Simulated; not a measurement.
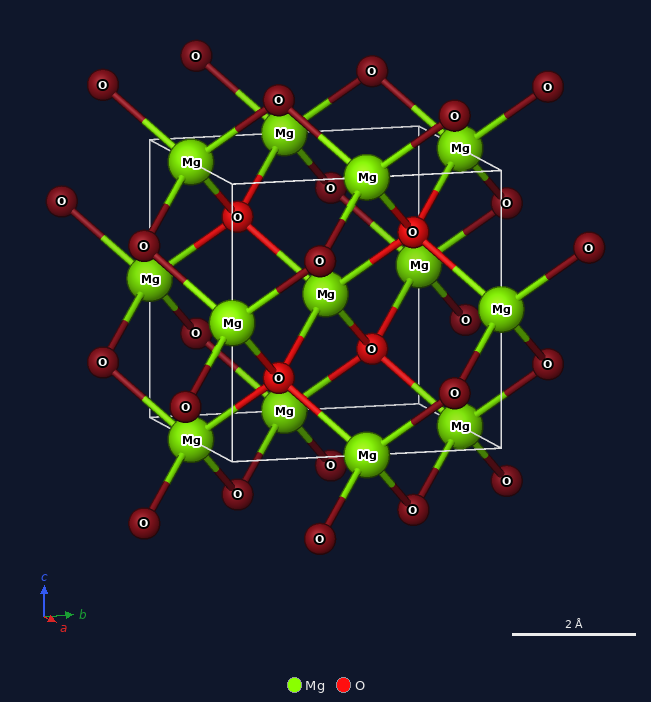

The structure (ball-and-stick view of the cell 4 times as large as that of the calculation, set on its symmetry axes, seen slightly off an axis; neighbours outside the cell are drawn fainter). Near neighbours in the crystal (not all of them lie inside the picture): Mg has 4 O at 2.00 Å; O has 4 Mg at 2.00 Å.

# Single-point calculation, with input and output: MgO

System: MgO (F-43m, 2 atoms in the cell).
Method: DFT r2SCAN, scalar-relativistic, plane waves, PAW, no spin polarisation.

The structure was made by a generator, so it may or may not be a known phase. Figures and captions count atoms from 1; the log counts them from 0 in places.

## The input
```yaml
crystal:
  lattice:
    - [0.0, 2.3061620622, 2.3061620622]
    - [2.3061620622, 0.0, 2.3061620622]
    - [2.3061620622, 2.3061620622, 0.0]
  atoms:
    - { symbol: Mg, position: [0.5, 0.5, 0.5] }
    - { symbol: O, position: [0.25, 0.25, 0.25] }
basis:
  ecutwfc: 500
kpoints:
  mp_grid: { grid: [8, 8, 8] }
  band_path:
    path:
      - [[0.0, 0.0, 0.0], [-0.5, -0.5, 0.0], [-0.375, -0.375, 0.25]]
      - [[-0.375, 0.0, 0.375], [0.0, 0.0, 0.0], [0.0, 0.0, 0.5], [-0.5, -0.25, 0.25], [-0.5, -0.5, 0.0]]
    npoints: 14
hamiltonian:
  xc: r2scan
scf:
  occupations: { method: gaussian, width: 0.02 }
  n_extra_bands: 6
output:
  forces: true
  stress: true
  eigenvalues: true
  populations: true
  dos: { projected: true, de: 0.02, nscf_kmesh: { grid: [12, 12, 12] } }
  bader: true
  write_density: true
  write_potential: true
  elf: true
  volumetric_format: npy
```

Run on 1 thread of Intel Xeon @ 2.90GHz (Ice Lake), 192 GiB of memory available, shared host.

Run as:
```bash
dft run input.yaml --threads 1 --pin off --max-ram 2560MiB --backend cpu --events-out ev --progress --plain --runs-dir out
```

## Output
```
scf.n_extra_bands = 6 over 8 filled bands (N_el = 16.0): the run solves 14 bands
Engine: dft, x86_64-unknown-linux-gnu
Pseudopotentials: kind: paw
Pseudopotential: Mg, paw, valence charge 10, recommended cutoff 500 eV (meta_gga), Mg.paw
Pseudopotential: O, paw, valence charge 6, recommended cutoff 500 eV (meta_gga), O.paw
Functional definition: r2SCAN
  parameter k0 = 0.174
  parameter k1 = 0.065
  parameter a1 = 4.9479
  exchange = r2scan_x(k0 = k0, k1 = k1, a1 = a1)
  correlation = r2scan_c
Crystal: 2 atoms, lattice volume = 24.530 Å³
Basis set: ecut = 500 eV, 609 PW (Γ), exchange–correlation on 96×96×96 points (64 copies of the dense FFT grid, shifted against one another)
Bands: 14, of which v1, the nominal top of the filled ones, is band 8 counted from 1 (7 counted from 0)
Symmetry: 24 space group operations
Space group: F-43m (ITA 216), of the structure as read, at distance tolerance 2.9e-5 Å
k-points: 29 of 512 (time reversal used)
Non-local potential: Mg, projectors of the file, l = 0: 3, l = 1: 2, l = 2: 1
Non-local potential: O, projectors of the file, l = 0: 2, l = 1: 2, l = 2: 1
PAW form: soft (Blöchl's): semilocal exchange-correlation on the pseudo side does not see the compensation charge
PAW frozen core: Mg, regenerated for the run's functional (the file was generated under x = pbe(κ = 0.804, μ = 0.2195149727645171), c = pbe(β = 0.06672455060314922))
PAW frozen core: O, regenerated for the run's functional (the file was generated under x = pbe(κ = 0.804, μ = 0.2195149727645171), c = pbe(β = 0.06672455060314922))
PAW one-centre angular grid: Mg, 302 points (default); XC on 224 Gauss nodes
PAW one-centre angular grid: O, 302 points (default); XC on 160 Gauss nodes
Initial density: superposition of atomic densities (neutral atoms: chi_scale 0, normalization atom), corrected by the library's trained network
Initial wavefunctions: pseudopotential atomic-orbital guess
Functional: x = r2scan, c = r2scan; τ floored in thin density (d = 2e-4 eV/Å³)
SCF iter   1: F=—  HF=-2497.977896 eV  |F-HF|=—  |Δ(HF+E_count)|=         —  Δρ=8.49e-3  dr2=1.00e-2  dr2_τ=6.20e-2  ethr=1.77e-3  ⟨swp⟩=6.1  Hψ=2321  notcnv=0
preconditioner: auto → none  [insulator: Δε(μ)=4.219 eV  Ē_g=20.492 eV  σ=0.020 eV  W_gap=1.00  n_scr=8 (ndim 8)  ℏωp=21.2 eV  f_vac=0.012  D(μ)=0.00/eV (n_scr^D=0)  ε∞_Penn≈2.1]
SCF iter   2: F=—  HF=-2498.024364 eV  |F-HF|=—  |Δ(HF+E_count)|=   4.65e-2  Δρ=4.23e-3  dr2=1.39e-3  dr2_τ=3.40e-4  ethr=6.25e-5  ⟨swp⟩=3.0  Hψ=1119  notcnv=0  defer=45
SCF iter   3: F=—  HF=-2498.024513 eV  |F-HF|=—  |Δ(HF+E_count)|=   1.49e-4  Δρ=1.34e-3  dr2=4.86e-4  dr2_τ=6.25e-5  ethr=8.68e-6  ⟨swp⟩=2.0  Hψ=610  notcnv=0  defer=45
SCF iter   4: F=—  HF=-2498.024433 eV  |F-HF|=—  |Δ(HF+E_count)|=   8.00e-5  Δρ=5.04e-4  dr2=2.90e-5  dr2_τ=4.70e-6  ethr=3.04e-6  ⟨swp⟩=2.0  Hψ=526  notcnv=0  defer=45
SCF iter   5: F=—  HF=-2498.024430 eV  |F-HF|=—  |Δ(HF+E_count)|=   2.49e-6  Δρ=6.64e-5  dr2=5.09e-7  dr2_τ=5.39e-8  ethr=1.81e-7  ⟨swp⟩=2.1  Hψ=437  notcnv=0  defer=45
SCF iter   6: F=-2498.024431 eV  HF=-2498.024431 eV  |F-HF|=2.29e-9  |Δ(HF+E_count)|=   3.15e-7  Δρ=8.33e-6  dr2=6.71e-9  dr2_τ=1.72e-9  ethr=6.25e-10  ⟨swp⟩=12.5  Hψ=2770  notcnv=0
SCF 1 converged in 6 iterations: F = -2498.024431 eV  dr2 = 6.71e-9
  greatest PAW one-centre occupation: 1.000 electrons in one spin orbital (limit 2), on the Mg atom at site 0 (counted from 0), in its partial waves of l = 0
NSCF: frozen V_eff on 86 k-points
NSCF: frozen V_eff on 72 k-points
SCF converged after 6 iterations
Free energy (F): -2498.024431 eV
Harris-Foulkes:  -2498.024431 eV  (|F-HF|=2.29e-9)
Internal energy: -2498.024431 eV  (E = F + TS)
E sigma→0 (E₀):  -2498.024431 eV
Fermi energy:    6.043745 eV
--- Per-component energies (eV) ---
  E_band       = -360.046950
  E_kinetic    = 254.060376
  E_local      = -1886.817533  (includes V_loc(G=0)·N_el)
  E_nonlocal   = 142.721740
  E_hartree    = 673.472707
  E_xc         = -102.130785
  E_vxc        = -147.719753  (∫ρ·V_xc dr)
  E_paw        = -455.709681  (= ΣΔE_a)
  E_vpaw       = -79.046859  (= ΣTr[D̂ρ^β])
  E_aug_tail   = 0.001044  (compensation charges beyond the density's cutoff)
  E_vtau       = 9.810525  (kinetic-family band-sum trace: ∫τ·v_τ [+ j·A + Jᵃ·Aᵃ] dr)
  E_ewald      = -1123.564150
  E_core_change = -0.058149  (= ΣΔE_core)
  E_smearing   = -0.000000  (= −TS)
  E_closure    = -0.000000  (closes the sum)
  Σ components = -2498.024431   (vs F -2498.024431, Δ=0.00e0)
--- Forces (eV/Å), atoms counted from 1 ---
  atom   1  Mg    -0.00000000     0.00000000     0.00000000
  atom   2  O      0.00000000     0.00000000    -0.00000000
  max |Σ_I F_I| component: 1.85e-16 eV/Å
--- Stress (GPa, compression-positive) ---
       -3.709105       0.000000      -0.000000
        0.000000      -3.709105       0.000000
       -0.000000       0.000000      -3.709105
  P = ⅓ Tr σ = -3.7091 GPa (-37.091 kbar)
--- Band table (eV; the first three rows and the last of 29) ---
  k-point 0: bands = ["-70.2756", "-35.3741", "-35.3741", "-35.3741", "-12.7797", "3.9686", "3.9686", "3.9686", "8.1188", "21.5854", "21.5854", "21.5854", "25.0238", "25.0238"]
  k-point 1: bands = ["-70.2752", "-35.3797", "-35.3748", "-35.3748", "-12.6933", "3.3267", "3.9413", "3.9413", "8.9097", "20.2356", "21.4879", "21.4879", "23.4447", "23.4447"]
  k-point 2: bands = ["-70.2743", "-35.3932", "-35.3767", "-35.3767", "-12.4779", "2.2166", "3.8766", "3.8766", "10.4612", "17.8915", "20.5051", "20.5051", "23.9543", "23.9858"]
  k-point 28: bands = ["-70.2722", "-35.4053", "-35.3943", "-35.3873", "-11.9635", "2.2554", "2.4027", "2.9712", "12.2759", "16.2778", "18.4863", "18.6331", "25.1233", "25.3625"]
--- Löwdin populations: 2 sites ---
  site symbol       q [e]
     0     Mg      8.4474
     1      O      7.4165
  spilling = 0.008508 (of n_electrons = 16.000000)
--- Bader charges: 2 sites ---
  site symbol  charge [e]  shift [e]
     0     Mg      1.7273     0.0054
     1      O     -1.7273     0.0054
  estimated error of the sums over rays = 3.5e-4 e
```

## File bader_charges.tsv
```
# site	symbol	x_ang	y_ang	z_ang	partial_charge_e	electrons	volume_ang3	relative_density_drop	shared_charge_e	partial_wave_shift_e
# quadrature_error_electrons = 3.5e-4
0	Mg	2.3062	2.3062	2.3062	1.72726	10.27274	5.21	-	1.72726	0.00542
1	O	1.1531	1.1531	1.1531	-1.72726	9.72726	19.32	-	-1.72726	0.00542
```

## File populations.tsv
```
# site	symbol	l	j	q
# orbitals = lowdin
# n_electrons = 16.000000
# spilling = 0.008508
0	Mg	0_2S	-	1.996779
0	Mg	0_3S	-	0.450883
0	Mg	1_2P	-	5.999700
1	O	0_2S	-	1.855683
1	O	1_2P	-	5.560827
```

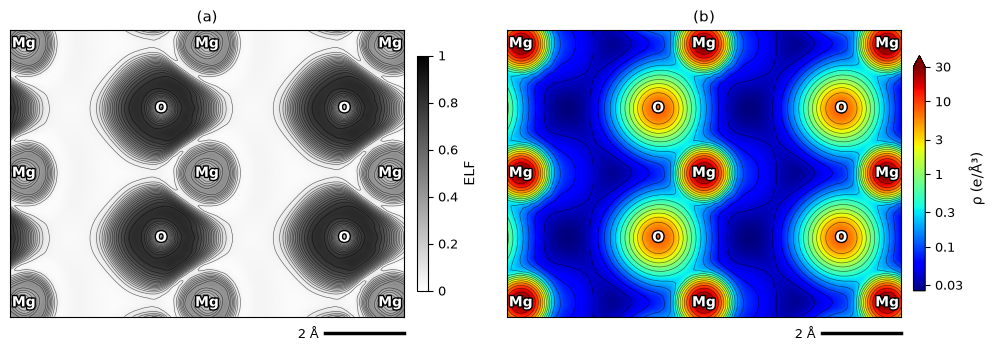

(a) electron localisation function; (b) valence charge density (pseudo) on the (011) plane of the conventional cell. Atoms in the plane: Mg and O. Mg–O (2.00 Å): the density is about 0.43 e/Å³ at the midpoint; the ELF is about 0.35 at the midpoint. Away from the nuclei the density in this plane falls to 0.02 e/Å³ at its lowest. In a PAW calculation such maps are meaningful between the atoms, not at the nuclei.

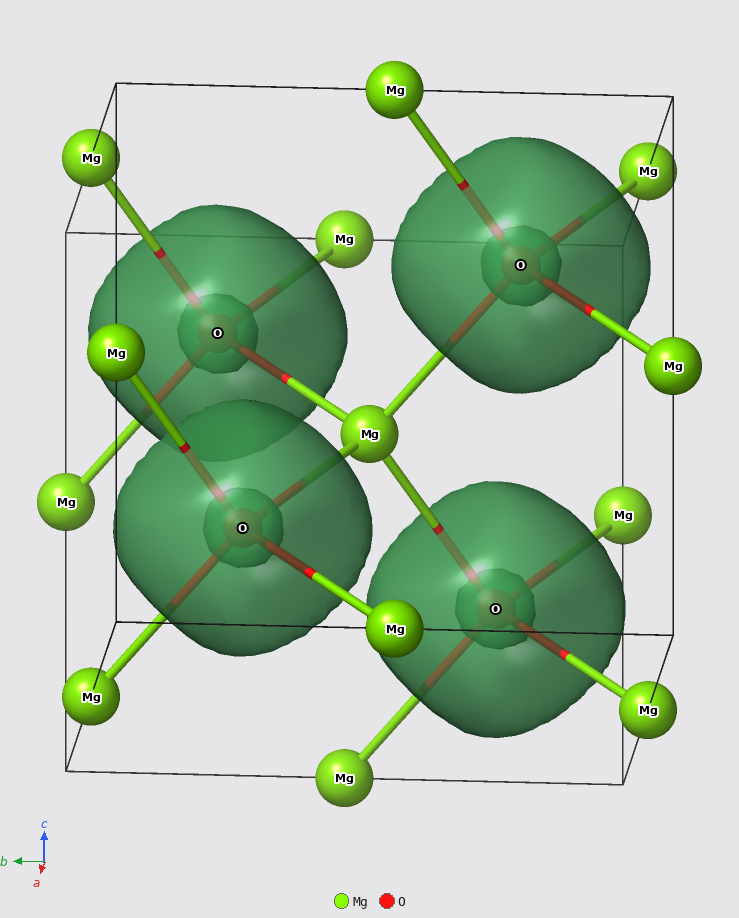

Isosurface of the electron localisation function at 0.65 (green), seen at an oblique angle. Core shells and regions of very low density are left out. Sticks mark near contacts. The outline is the cell set on symmetry axes. Values along some short contacts: Mg–O (2.00 Å): the ELF is about 0.35 at the midpoint.

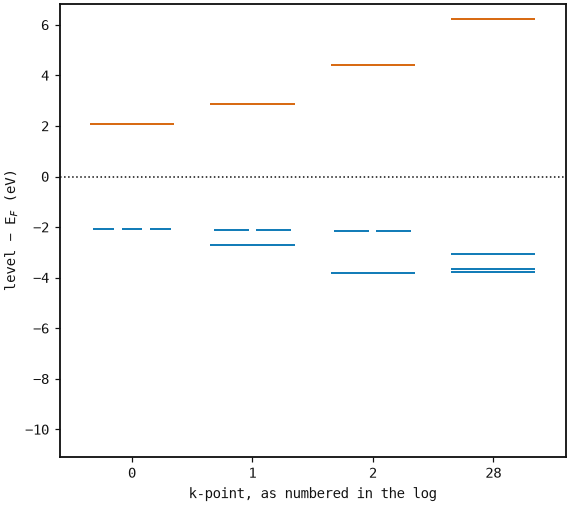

Kohn–Sham levels near the Fermi level (dotted) at the few k-points that the log prints; levels within 0.02 eV of each other stand side by side. Among these points the highest filled and lowest empty levels are 4.15 eV apart, which is the gap on the mesh.

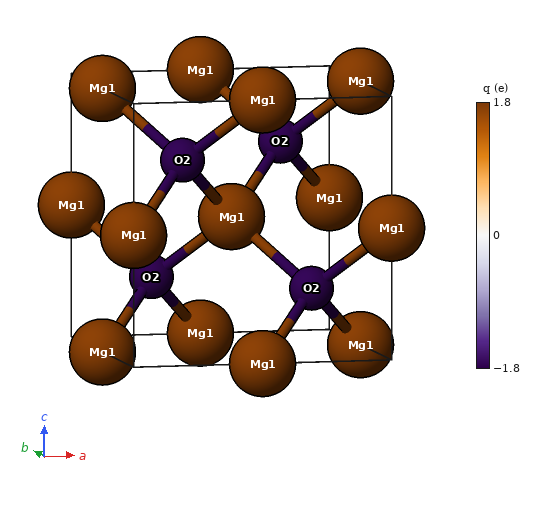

Bader charges, as the colour of each atom (ball-and-stick view of the cell 4 times as large as that of the calculation, set on its symmetry axes, seen slightly off an axis; atoms are numbered from 1 in the order of the input). By element: Mg +1.73 and O −1.73 e.

## Results in brief

```json
{"quantity": "outcome", "value": "converged"}
{"quantity": "space group (tolerance 0.01 Å)", "value": "F-43m (216)"}
{"quantity": "electrons treated", "value": "16"}
{"quantity": "free energy", "value": "−2498.0244 eV"}
{"quantity": "Fermi energy", "value": "6.044 eV"}
{"quantity": "gap on the k-point mesh", "value": "4.15 eV"}
{"quantity": "gap on the band path", "value": "4.15 eV"}
{"quantity": "pressure", "value": "−3.71 GPa"}
{"quantity": "largest force (length of the vector)", "value": "under 0.001 eV/Å"}
{"quantity": "wall time", "value": "14 s"}
{"quantity": "peak memory", "value": "0.38 GiB"}
```
